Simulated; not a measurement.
## Density-of-states calculation of ThMn₂Si₂ (part 2 of 3)

The same run, continued: ThMn₂Si₂ (5 atoms in the cell); DFT PBE+U by linear response, scalar-relativistic, plane waves, PAW, spin-polarised; cutoff 420 eV, 8×8×8 k-mesh, Gaussian smearing of 0.05 eV, collinear spins. It belongs to a series of runs on one base structure; here: U by linear-response.

Geometry of the input (Å; fractional positions):
```
-2.0067  2.0067  5.2663
2.0067  -2.0067  5.2663
2.0067  2.0067  -5.2663
Th 0.0000  0.0000  0.0000
Mn 0.7500  0.2500  0.5000
Mn 0.2500  0.7500  0.5000
Si 0.3759  0.3759  0.0000
Si 0.6241  0.6241  0.0000
```

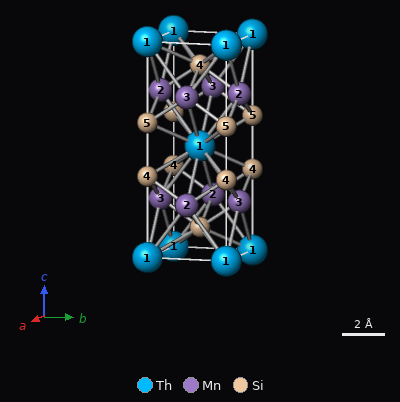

The input geometry (ball-and-stick view of the cell 2 times as large as that of the calculation, set on its symmetry axes, seen slightly off an axis; atoms are numbered from 1 in the order of the input).

### Log, continued
```
SCF iter   1: F=—  HF=-22306.160201 eV  |F-HF|=—  |Δ(HF+E_count)|=         —  Δρ=6.68e-2 (↑3.76e-2 ↓6.68e-2)  dr2=7.00e0  dr2_m=1.80e0  M=4.739 μB ∫|m|=5.376 μB  β_m=0.30  ethr=1.40e-2  ⟨swp⟩=2.4  Hψ=22589  notcnv=0
preconditioner: auto → Kerker (q_TF=auto, 2.498 Å⁻¹)  [metal: Δε(μ)=0.012 eV  Ē_g=8.260 eV  σ=0.050 eV  W_gap=0.13  n_scr=24 (ndim 8)  ℏωp=22.8 eV  f_vac=0.000  D(μ)=4.82/eV (n_scr^D=36)]
spin=Collinear: Kerker preconditioning applied to the charge; magnetization (m = ρ↑ − ρ↓) channel mixes plain (no charge-response kernel on spin).
SCF iter   2: F=—  HF=-22305.999701 eV  |F-HF|=—  |Δ(HF+E_count)|=   1.60e-1  Δρ=5.54e-2 (↑5.54e-2 ↓4.04e-2)  dr2=2.20e0  dr2_m=1.59e0  M=4.377 μB ∫|m|=5.088 μB  β_m=0.30  ethr=1.40e-2  ⟨swp⟩=2.1  Hψ=9096  notcnv=0  defer=2
SCF iter   3: F=—  HF=-22305.886917 eV  |F-HF|=—  |Δ(HF+E_count)|=   1.13e-1  Δρ=3.78e-2 (↑3.36e-2 ↓3.78e-2)  dr2=1.40e0  dr2_m=9.05e-1  M=4.250 μB ∫|m|=4.992 μB  β_m=0.30  ethr=4.40e-3  ⟨swp⟩=3.5  Hψ=9698  notcnv=0
iter 4 solved again at ethr=1.74e-4 eV; its pass at ethr=2.79e-3 eV (dr2=8.72e-2 eV) is discarded
SCF iter   4: F=—  HF=-22305.793403 eV  |F-HF|=—  |Δ(HF+E_count)|=   9.35e-2  Δρ=2.45e-2 (↑2.45e-2 ↓2.44e-2)  dr2=8.95e-2  dr2_m=4.54e-1  M=4.248 μB ∫|m|=5.017 μB  β_m=0.30  ethr=1.74e-4  ⟨swp⟩=3.3  Hψ=21678  notcnv=0  defer=4
SCF iter   5: F=—  HF=-22305.853601 eV  |F-HF|=—  |Δ(HF+E_count)|=   6.02e-2  Δρ=2.23e-2 (↑2.23e-2 ↓2.11e-2)  dr2=1.70e-2  dr2_m=3.63e-1  M=4.106 μB ∫|m|=4.867 μB  β_m=0.30  ethr=1.74e-4  ⟨swp⟩=4.1  Hψ=11365  notcnv=0
SCF iter   6: F=—  HF=-22305.903235 eV  |F-HF|=—  |Δ(HF+E_count)|=   4.96e-2  Δρ=1.78e-2 (↑1.78e-2 ↓1.78e-2)  dr2=6.56e-3  dr2_m=2.45e-1  M=4.033 μB ∫|m|=4.782 μB  β_m=0.30  ethr=3.41e-5  ⟨swp⟩=3.4  Hψ=10858  notcnv=0
SCF iter   7: F=—  HF=-22305.935308 eV  |F-HF|=—  |Δ(HF+E_count)|=   3.21e-2  Δρ=1.45e-2 (↑1.42e-2 ↓1.45e-2)  dr2=2.00e-3  dr2_m=1.60e-1  M=3.985 μB ∫|m|=4.720 μB  β_m=0.30  ethr=1.31e-5  ⟨swp⟩=3.7  Hψ=10574  notcnv=0
SCF iter   8: F=—  HF=-22305.955905 eV  |F-HF|=—  |Δ(HF+E_count)|=   2.06e-2  Δρ=1.17e-2 (↑1.17e-2 ↓1.17e-2)  dr2=3.85e-4  dr2_m=1.06e-1  M=3.948 μB ∫|m|=4.667 μB  β_m=0.30  ethr=3.99e-6  ⟨swp⟩=4.0  Hψ=10688  notcnv=0
SCF iter   9: F=—  HF=-22305.969466 eV  |F-HF|=—  |Δ(HF+E_count)|=   1.36e-2  Δρ=9.84e-3 (↑9.51e-3 ↓9.84e-3)  dr2=1.60e-3  dr2_m=7.27e-2  M=3.911 μB ∫|m|=4.616 μB  β_m=0.30  ethr=7.71e-7  ⟨swp⟩=4.7  Hψ=11381  notcnv=0
SCF iter  10: F=—  HF=-22305.978136 eV  |F-HF|=—  |Δ(HF+E_count)|=   8.67e-3  Δρ=7.92e-3 (↑7.92e-3 ↓7.90e-3)  dr2=2.47e-4  dr2_m=4.86e-2  M=3.887 μB ∫|m|=4.577 μB  β_m=0.30  ethr=7.71e-7  ⟨swp⟩=4.4  Hψ=10862  notcnv=0
Mixer restart at iter 10: flushing history
spin-set hold released at iteration 10 (site moments contracting): the magnetisation degrees of freedom join the quasi-Newton model from the next iteration; the mixer history was flushed
SCF iter  11: F=—  HF=-22305.983986 eV  |F-HF|=—  |Δ(HF+E_count)|=   5.85e-3  Δρ=6.62e-3 (↑6.62e-3 ↓6.59e-3)  dr2=3.66e-4  dr2_m=3.39e-2  M=3.862 μB ∫|m|=4.541 μB  β_m=0.44  ethr=4.94e-7  ⟨swp⟩=4.5  Hψ=10597  notcnv=0
SCF iter  12: F=—  HF=-22305.995598 eV  |F-HF|=—  |Δ(HF+E_count)|=   1.16e-2  Δρ=2.49e-3 (↑2.41e-3 ↓2.49e-3)  dr2=5.10e-4  dr2_m=4.65e-3  M=3.776 μB ∫|m|=4.408 μB  β_m=0.82  ethr=4.94e-7  ⟨swp⟩=5.3  Hψ=15131  notcnv=0
SCF iter  13: F=—  HF=-22305.997462 eV  |F-HF|=—  |Δ(HF+E_count)|=   1.86e-3  Δρ=5.26e-4 (↑5.26e-4 ↓3.94e-4)  dr2=6.21e-4  dr2_m=1.31e-5  M=3.730 μB ∫|m|=4.323 μB  β_m=0.78  ethr=4.94e-7  ⟨swp⟩=5.1  Hψ=12705  notcnv=0
SCF iter  14: F=—  HF=-22305.997548 eV  |F-HF|=—  |Δ(HF+E_count)|=   8.57e-5  Δρ=6.53e-4 (↑5.73e-4 ↓6.53e-4)  dr2=1.58e-3  dr2_m=9.40e-6  M=3.727 μB ∫|m|=4.319 μB  β_m=0.57  ethr=4.94e-7  ⟨swp⟩=4.4  Hψ=11223  notcnv=0  recentre
SCF iter  15: F=—  HF=-22305.997423 eV  |F-HF|=—  |Δ(HF+E_count)|=   1.25e-4  Δρ=4.48e-5 (↑3.19e-5 ↓4.48e-5)  dr2=2.88e-6  dr2_m=6.16e-7  M=3.729 μB ∫|m|=4.316 μB  β_m=0.79  ethr=4.94e-7  ⟨swp⟩=3.8  Hψ=9203  notcnv=0
SCF iter  16: F=—  HF=-22305.997425 eV  |F-HF|=—  |Δ(HF+E_count)|=   2.15e-6  Δρ=1.31e-5 (↑1.31e-5 ↓1.04e-5)  dr2=1.59e-7  dr2_m=6.47e-8  M=3.729 μB ∫|m|=4.315 μB  β_m=0.89  ethr=5.76e-9  ⟨swp⟩=4.7  Hψ=11760  notcnv=0
SCF iter  17: F=—  HF=-22305.997425 eV  |F-HF|=—  |Δ(HF+E_count)|=   9.59e-8  Δρ=4.20e-6 (↑2.31e-6 ↓4.20e-6)  dr2=1.98e-8  dr2_m=5.57e-9  M=3.729 μB ∫|m|=4.316 μB  β_m=0.95  ethr=3.17e-10  ⟨swp⟩=4.1  Hψ=11017  notcnv=0
SCF iter  18: F=—  HF=-22305.997425 eV  |F-HF|=—  |Δ(HF+E_count)|=   9.24e-9  Δρ=2.64e-6 (↑2.64e-6 ↓1.40e-6)  dr2=1.31e-8  dr2_m=5.82e-10  M=3.729 μB ∫|m|=4.316 μB  β_m=0.97  ethr=3.97e-11  ⟨swp⟩=3.4  Hψ=9482  notcnv=0
SCF iter  19: F=—  HF=-22305.997425 eV  |F-HF|=—  |Δ(HF+E_count)|=  4.18e-10  Δρ=5.75e-7 (↑4.79e-7 ↓5.75e-7)  dr2=9.79e-10  dr2_m=2.01e-11  M=3.729 μB ∫|m|=4.316 μB  β_m=0.99  ethr=2.61e-11  ⟨swp⟩=3.3  Hψ=8289  notcnv=0
SCF iter  20: F=—  HF=-22305.997425 eV  |F-HF|=—  |Δ(HF+E_count)|=  1.31e-10  Δρ=3.15e-7 (↑3.15e-7 ↓1.31e-7)  dr2=1.23e-10  dr2_m=1.16e-11  M=3.729 μB ∫|m|=4.316 μB  β_m=0.97  ethr=1.96e-12  ⟨swp⟩=4.0  Hψ=10089  notcnv=0
SCF iter  21: F=—  HF=-22305.997425 eV  |F-HF|=—  |Δ(HF+E_count)|=  1.46e-11  Δρ=1.27e-7 (↑1.27e-7 ↓1.05e-7)  dr2=4.12e-11  dr2_m=6.27e-13  M=3.729 μB ∫|m|=4.316 μB  β_m=0.99  ethr=1.02e-12 (applied; sched 1.00e-12)  ⟨swp⟩=2.0  Hψ=7927  notcnv=0
SCF iter  22: F=-22305.997425 eV  HF=-22305.997425 eV  |F-HF|=0.00e0  |Δ(HF+E_count)|=  7.28e-12  Δρ=3.48e-8 (↑3.48e-8 ↓1.17e-8)  dr2=1.56e-12  dr2_m=1.26e-13  M=3.729 μB ∫|m|=4.316 μB  ethr=1.02e-12 (applied; sched 1.00e-12)  ⟨swp⟩=2.0  Hψ=7926  notcnv=0
SCF 1 converged in 22 iterations: F = -22305.997425 eV  dr2 = 1.56e-12
  greatest PAW one-centre occupation: 1.000 electrons in one spin orbital (limit 2), on the Mn atom at site 2 (counted from 0), in its partial waves of l = 1
LR-U reference ψ shed before the perturbed-orbit SCFs — 0.10 GiB of wavefunction and exchange-operator storage released
NSCF: frozen V_eff on 59 k-points
NSCF: frozen V_eff on 300 k-points
DFPT response loops at q = (0, -0.5, 0) (fractional): preconditioner auto → Kerker (q_TF=auto, 2.498 Å⁻¹) (partly filled bands, converged f_vac=0.000); β = 1.00, the filter's whole step (`scf.mixing.beta` (0.30) is not read by the response loops under this deck's `scf.mixing.preconditioner`; to damp them name `kerker` or `kerker_dos`, under which they read `scf.mixing.beta`, and type it under 1.00, their step now; both keys bind the ground state too); Broyden in place of MSR1
NSCF: frozen V_eff on 190 k-points
DFPT response loops at q = (0, 0, -0.5) (fractional): mixed as the last ones told, above
NSCF: frozen V_eff on 59 k-points
DFPT response loops at q = (0, 0, 0) (fractional): mixed as the last ones told, above
NSCF: frozen V_eff on 118 k-points
DFPT response loops at q = (-0.5, -0.5, -0.5) (fractional): mixed as the last ones told, above
LR-U cycle 1: largest |computed − input| of the U and V asked for = 2.0600 eV
LR-U result after 1 cycle(s), on the 2×2×2 q mesh at shift [0, 0, 0]:
  orbit [0]: n₀ = 0.5559, χ₀ = -0.2668 eV⁻¹, χ = -0.1722 eV⁻¹, U = 2.060 eV (written back: yes)
  q = [0.0000, 0.0000, 0.0000], weight 0.1250: sites [0] shifted on 59 pairs of k-points with 35 bands, 7 passes, the loops' stops and last bands leave some 7.9e-5 eV⁻¹ in χ
  q = [0.0000, 0.0000, -0.5000], weight 0.2500: sites [0] shifted on 95 pairs of k-points with 35 bands, 5 passes, the loops' stops and last bands leave some 7.7e-5 eV⁻¹ in χ
  q = [0.0000, -0.5000, 0.0000], weight 0.5000: sites [0] shifted on 150 pairs of k-points with 35 bands, 5 passes, the loops' stops and last bands leave some 1.4e-4 eV⁻¹ in χ
  q = [-0.5000, -0.5000, -0.5000], weight 0.1250: sites [0] shifted on 59 pairs of k-points with 35 bands, 5 passes, the loops' stops and last bands leave some 7.7e-5 eV⁻¹ in χ
SCF iter   1: F=—  HF=-22305.922360 eV  |F-HF|=—  |Δ(HF+E_count)|=         —  Δρ=6.83e-2 (↑3.60e-2 ↓6.83e-2)  dr2=7.85e0  dr2_m=1.75e0  M=4.750 μB ∫|m|=5.372 μB  β_m=0.30  ethr=3.10e-3  ⟨swp⟩=6.0  Hψ=16904  notcnv=0
preconditioner: auto → Kerker (q_TF=auto, 2.498 Å⁻¹)  [metal: Δε(μ)=0.006 eV  Ē_g=8.545 eV  σ=0.050 eV  W_gap=0.06  n_scr=24 (ndim 8)  ℏωp=22.8 eV  f_vac=0.000  D(μ)=4.98/eV (n_scr^D=44)]
spin=Collinear: Kerker preconditioning applied to the charge; magnetization (m = ρ↑ − ρ↓) channel mixes plain (no charge-response kernel on spin).
SCF iter   2: F=—  HF=-22305.676557 eV  |F-HF|=—  |Δ(HF+E_count)|=   2.46e-1  Δρ=5.77e-2 (↑5.77e-2 ↓3.98e-2)  dr2=2.44e0  dr2_m=1.63e0  M=4.382 μB ∫|m|=5.074 μB  β_m=0.30  ethr=3.10e-3  ⟨swp⟩=2.8  Hψ=6564  notcnv=0  defer=412
SCF iter   3: F=—  HF=-22305.530155 eV  |F-HF|=—  |Δ(HF+E_count)|=   1.46e-1  Δρ=3.97e-2 (↑3.16e-2 ↓3.97e-2)  dr2=1.75e0  dr2_m=8.90e-1  M=4.263 μB ∫|m|=4.988 μB  β_m=0.30  ethr=3.10e-3  ⟨swp⟩=2.9  Hψ=5910  notcnv=0  defer=414
SCF iter   4: F=—  HF=-22305.312650 eV  |F-HF|=—  |Δ(HF+E_count)|=   2.18e-1  Δρ=2.43e-2 (↑2.43e-2 ↓2.37e-2)  dr2=3.45e-2  dr2_m=4.42e-1  M=4.281 μB ∫|m|=5.016 μB  β_m=0.30  ethr=3.10e-3  ⟨swp⟩=3.7  Hψ=8184  notcnv=0  defer=412
SCF iter   5: F=—  HF=-22305.381736 eV  |F-HF|=—  |Δ(HF+E_count)|=   6.91e-2  Δρ=2.17e-2 (↑2.17e-2 ↓1.97e-2)  dr2=1.14e-2  dr2_m=3.31e-1  M=4.164 μB ∫|m|=4.893 μB  β_m=0.30  ethr=6.91e-5  ⟨swp⟩=3.2  Hψ=6790  notcnv=0  defer=414
SCF iter   6: F=—  HF=-22305.428085 eV  |F-HF|=—  |Δ(HF+E_count)|=   4.63e-2  Δρ=1.71e-2 (↑1.70e-2 ↓1.71e-2)  dr2=1.26e-3  dr2_m=2.26e-1  M=4.083 μB ∫|m|=4.809 μB  β_m=0.30  ethr=2.28e-5  ⟨swp⟩=2.5  Hψ=6950  notcnv=0  defer=414
SCF iter   7: F=—  HF=-22305.460299 eV  |F-HF|=—  |Δ(HF+E_count)|=   3.22e-2  Δρ=1.42e-2 (↑1.41e-2 ↓1.42e-2)  dr2=1.75e-3  dr2_m=1.56e-1  M=4.023 μB ∫|m|=4.738 μB  β_m=0.30  ethr=2.53e-6  ⟨swp⟩=2.1  Hψ=7377  notcnv=0  defer=414
SCF iter   8: F=—  HF=-22305.480435 eV  |F-HF|=—  |Δ(HF+E_count)|=   2.01e-2  Δρ=1.15e-2 (↑1.15e-2 ↓1.15e-2)  dr2=5.16e-4  dr2_m=1.03e-1  M=3.987 μB ∫|m|=4.686 μB  β_m=0.30  ethr=2.53e-6  ⟨swp⟩=2.4  Hψ=7287  notcnv=0  defer=414
SCF iter   9: F=—  HF=-22305.493459 eV  |F-HF|=—  |Δ(HF+E_count)|=   1.30e-2  Δρ=9.53e-3 (↑9.27e-3 ↓9.53e-3)  dr2=6.41e-4  dr2_m=6.86e-2  M=3.957 μB ∫|m|=4.640 μB  β_m=0.30  ethr=1.03e-6  ⟨swp⟩=2.0  Hψ=7070  notcnv=0  defer=414
SCF iter  10: F=—  HF=-22305.501833 eV  |F-HF|=—  |Δ(HF+E_count)|=   8.37e-3  Δρ=7.74e-3 (↑7.74e-3 ↓7.61e-3)  dr2=2.44e-5  dr2_m=4.58e-2  M=3.934 μB ∫|m|=4.603 μB  β_m=0.30  ethr=1.03e-6  ⟨swp⟩=2.2  Hψ=6765  notcnv=0  defer=412
Mixer restart at iter 10: flushing history
spin-set hold released at iteration 10 (site moments contracting): the magnetisation degrees of freedom join the quasi-Newton model from the next iteration; the mixer history was flushed
SCF iter  11: F=—  HF=-22305.507397 eV  |F-HF|=—  |Δ(HF+E_count)|=   5.56e-3  Δρ=6.42e-3 (↑6.42e-3 ↓6.39e-3)  dr2=8.07e-5  dr2_m=3.19e-2  M=3.910 μB ∫|m|=4.567 μB  β_m=0.44  ethr=4.89e-8  ⟨swp⟩=3.0  Hψ=7425  notcnv=0  defer=411
SCF iter  12: F=—  HF=-22305.518549 eV  |F-HF|=—  |Δ(HF+E_count)|=   1.12e-2  Δρ=2.85e-3 (↑2.85e-3 ↓2.21e-3)  dr2=3.72e-4  dr2_m=4.94e-3  M=3.817 μB ∫|m|=4.435 μB  β_m=0.76  ethr=4.89e-8  ⟨swp⟩=3.3  Hψ=9474  notcnv=0  defer=412
SCF iter  13: F=—  HF=-22305.521063 eV  |F-HF|=—  |Δ(HF+E_count)|=   2.51e-3  Δρ=1.42e-3 (↑9.13e-4 ↓1.42e-3)  dr2=5.80e-3  dr2_m=1.03e-4  M=3.745 μB ∫|m|=4.338 μB  β_m=0.58  ethr=4.89e-8  ⟨swp⟩=3.1  Hψ=8671  notcnv=0  defer=413
SCF iter  14: F=—  HF=-22305.520586 eV  |F-HF|=—  |Δ(HF+E_count)|=   4.77e-4  Δρ=3.00e-4 (↑2.97e-4 ↓3.00e-4)  dr2=1.78e-4  dr2_m=5.72e-5  M=3.747 μB ∫|m|=4.336 μB  β_m=0.79  ethr=4.89e-8  ⟨swp⟩=3.0  Hψ=8148  notcnv=0  defer=412
SCF iter  15: F=—  HF=-22305.520641 eV  |F-HF|=—  |Δ(HF+E_count)|=   5.53e-5  Δρ=2.08e-4 (↑7.87e-5 ↓2.08e-4)  dr2=1.63e-5  dr2_m=1.53e-5  M=3.739 μB ∫|m|=4.319 μB  β_m=0.89  ethr=4.89e-8  ⟨swp⟩=2.3  Hψ=6826  notcnv=0  defer=412
SCF iter  16: F=—  HF=-22305.520646 eV  |F-HF|=—  |Δ(HF+E_count)|=   5.70e-6  Δρ=3.51e-5 (↑2.55e-5 ↓3.51e-5)  dr2=1.42e-6  dr2_m=3.75e-7  M=3.742 μB ∫|m|=4.323 μB  β_m=0.95  ethr=3.25e-8  ⟨swp⟩=2.0  Hψ=4779  notcnv=0  defer=412
SCF iter  17: F=—  HF=-22305.520647 eV  |F-HF|=—  |Δ(HF+E_count)|=   2.72e-7  Δρ=1.24e-5 (↑7.73e-6 ↓1.24e-5)  dr2=2.12e-7  dr2_m=2.43e-8  M=3.742 μB ∫|m|=4.323 μB  β_m=0.97  ethr=2.84e-9  ⟨swp⟩=2.2  Hψ=5572  notcnv=0  defer=412
iter 18 met the thresholds in force, and the SCF goes on: an eigenvalue changes by 0.92 meV, over its tolerance of 0.50 meV (output.eigenvalues, Limitations)
SCF iter  18: F=-22305.520647 eV  HF=-22305.520647 eV  |F-HF|=4.22e-8  |Δ(HF+E_count)|=   1.96e-8  Δρ=5.44e-6 (↑5.44e-6 ↓2.82e-6)  dr2=4.33e-8  dr2_m=4.30e-9  M=3.742 μB ∫|m|=4.323 μB  β_m=0.99  ethr=2.00e-10  ⟨swp⟩=15.3  Hψ=28990  notcnv=0
SCF iter  19: F=-22305.520647 eV  HF=-22305.520647 eV  |F-HF|=9.65e-9  |Δ(HF+E_count)|=  5.82e-10  Δρ=1.77e-6 (↑1.77e-6 ↓1.58e-6)  dr2=1.05e-8  dr2_m=1.07e-10  M=3.743 μB ∫|m|=4.323 μB  ethr=8.67e-11  ⟨swp⟩=5.8  Hψ=21701  notcnv=0
SCF 2 converged in 19 iterations: F = -22305.520647 eV  dr2 = 1.05e-8
SCF converged after 19 iterations
an eigenvalue changed by more than its tolerance at an iteration that met the thresholds in force, so the SCF went on 1 time: the last check found none over its tolerance
Magnetization: 3.7426 μB (26.8713 up, 23.1287 down)
Absolute magnetization: 4.3278 μB (∫|ρ↑−ρ↓|, with the PAW one-centre terms)
Spin contamination: 0.1828 ħ² per cell (⟨S²⟩ above its minimum at these occupations)
Per-site moments (μB) at R_I (Å): [(-0.0269256058292536, 1.2888118911476882), (1.8671198864409018, 0.9922122349271921), (1.8671198864409018, 0.9922122349271921), (-0.06311385276028622, 0.9922122349271922), (-0.06311385276028628, 0.9922122349271921)]
Free energy (F): -22305.520647 eV
Harris-Foulkes:  -22305.520647 eV  (|F-HF|=9.65e-9)
Internal energy: -22305.516780 eV  (E = F + TS)
E sigma→0 (E₀):  -22305.518713 eV
Entropy (-TS):   -0.003867 eV (-0.773 meV/atom)
Fermi energy:    14.427689 eV
--- Per-component energies (eV) ---
  E_band       = -432.145014
  E_kinetic    = 921.168366
  E_local      = -5372.789093  (includes V_loc(G=0)·N_el)
  E_nonlocal   = 687.557115
  E_hartree    = 2272.705317
  E_xc         = -731.038097
  E_vxc        = -567.861459  (∫ρ·V_xc dr)
  E_hubbard    = 0.409943  (on-site DFT+U / exact-exchange correction)
  E_vhub       = 0.396776  (the Hubbard potential's part of the band-sum identity)
  E_paw        = -15671.679400  (= ΣΔE_a)
  E_vpaw       = -646.036863  (= ΣTr[D̂ρ^β])
  E_aug_tail   = -0.000006  (compensation charges beyond the density's cutoff)
  E_ewald      = -4411.850924
  E_smearing   = -0.003867  (= −TS)
  E_closure    = -0.000000  (closes the sum)
  Σ components = -22305.520647   (vs F -22305.520647, Δ=0.00e0)
--- Forces (eV/Å), atoms counted from 1 ---
  atom   1  Th     0.00000000     0.00000000    -0.00000000
  atom   2  Mn     0.00000000    -0.00000000     0.00000000
  atom   3  Mn    -0.00000000     0.00000000     0.00000000
  atom   4  Si     0.00000000    -0.00000000    -0.02628159
  atom   5  Si     0.00000000    -0.00000000     0.02628159
  max |Σ_I F_I| component: 1.39e-17 eV/Å
--- Stress (GPa, compression-positive) ---
       -2.710030       0.000000       0.000000
        0.000000      -2.710030       0.000000
        0.000000       0.000000      -2.250271
  P = ⅓ Tr σ = -2.5568 GPa (-25.568 kbar)
--- Band table (eV; the first three rows and the last of 118) ---
```

Timing: the run behind this (5 atoms in its input) took 1.7 min on 8 threads of Arm Neoverse V1. The command was `dft run input.yaml --threads 8 --pin off --max-ram 12288MiB --backend cpu --events-out ev --progress --plain --runs-dir out`. The host was shared, and the program was a development build.
